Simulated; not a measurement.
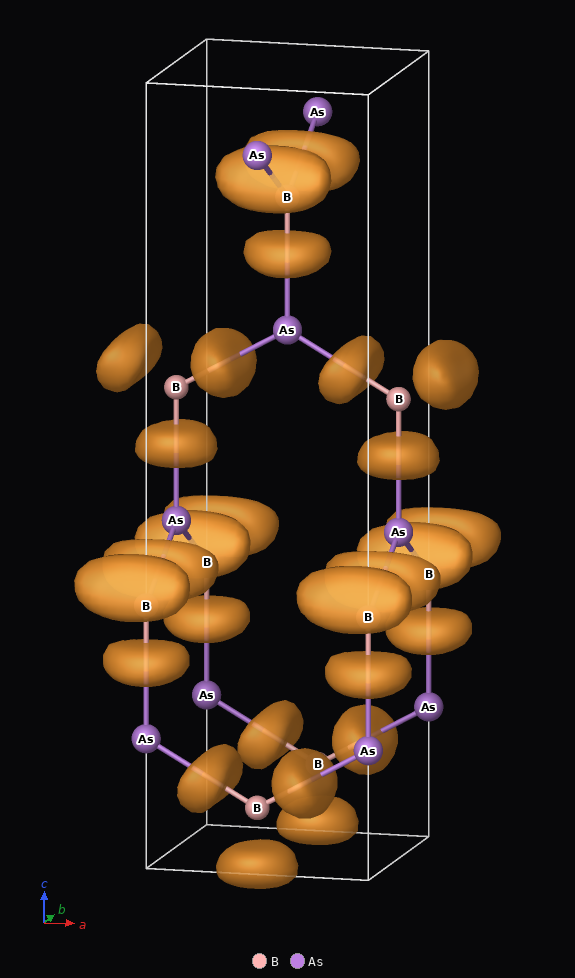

BAs. Isosurface of the ELF at 0.75 (orange), seen slightly off an axis. Core shells and regions of very low density are left out. Sticks mark near contacts.

Space group I4₁md; a structure generated by program, which may or may not match a known phase.

Computed with DFT PBE, scalar-relativistic, plane waves, PAW.

Core electrons are frozen (PAW), and the valence fields are smoothed inside the atomic spheres.

```xyz
8
Lattice="3.4091 0.0000 0.0000 0.0000 3.4091 0.0000 0.0000 0.0000 11.8667" Properties=species:S:1:pos:R:3 pbc="T T T"
B     0.0000    0.0000    3.9725
B     1.7046    1.7046    9.9059
B     1.7046    0.0000    1.0058
B     0.0000    1.7046    6.9392
As    0.0000    0.0000    1.9609
As    1.7046    1.7046    7.8942
As    0.0000    1.7046    4.9275
As    1.7046    0.0000   10.8609
```

> Identify the bonds, lone pairs and shells in this picture.

The surface consists of twelve regions between bonded As–B atoms, counted in one cell of 8 atoms. Regions shared between cells count once. Along the contacts the grid gives the following. B–As (1.95 Å): the ELF peaks at about 0.90 between the atoms. B–As (2.01 Å): the ELF peaks at about 0.90 between the atoms.

> Does the calculation make it a metal, or give it a gap?

It has no gap at the Fermi level at this level of theory.

Run time: the PBE cell relaxation behind this (4 atoms in its input) needed 4.9 min of wall time on one thread of Intel Xeon Platinum 8259CL (Skylake/Cascade Lake), with a peak memory of 0.99 GiB. Launch command: `dft run input.yaml --threads 1 --pin off --max-ram 2560MiB --backend cpu --events-out ev --progress --plain --runs-dir out`. The host was shared, so the time is rough. The program was a development build.
